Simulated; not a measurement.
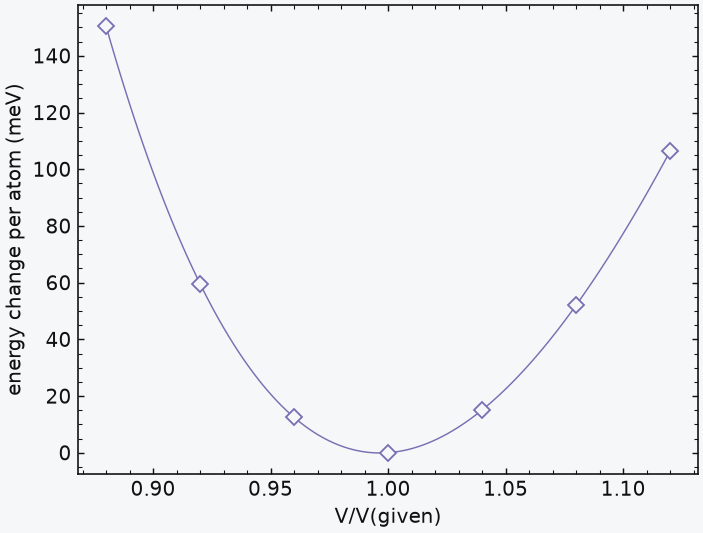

Plotted: energy change per atom against V/V(given).

Method: plane-wave DFT, scalar-relativistic PAW made under PBE with cores redone for the functional, no dispersion; the given relaxed cell is scaled uniformly, energy at zero smearing counts from the unscaled cell, pressure at the given Fermi-Dirac smearing is positive in compression. Level: PBEsol, no spin polarisation.

Q: For which of these solids was it computed?
A. Ir, Pm-3m (No. 221), 16.4 Å³/atom
B. Co, P6/mmm (No. 191), 10.1 Å³/atom
C. Bi, Fm-3m (No. 225), 30.2 Å³/atom

A: B, Co: energy change per atom from 0 meV to 150 meV, V0 10.09 Å³/atom, B0 275 GPa. The others give: Bi, energy change per atom from 0.00 meV to 97.10 meV, V0 30.1 Å³/atom, B0 60.7 GPa; Ir, energy change per atom from 0 meV to 249 meV, V0 16.39 Å³/atom, B0 276 GPa.

For Co, limits of the calculation: held non-magnetic: a magnetic state may lie lower.

Time and hardware: 21 timed runs behind this (PBEsol equation of state) needed 0.54 to 4.8 s of wall time each (median 1 s), on 2 threads of Arm Neoverse V1 (where recorded). Some hosts were shared, and the program was a development build.
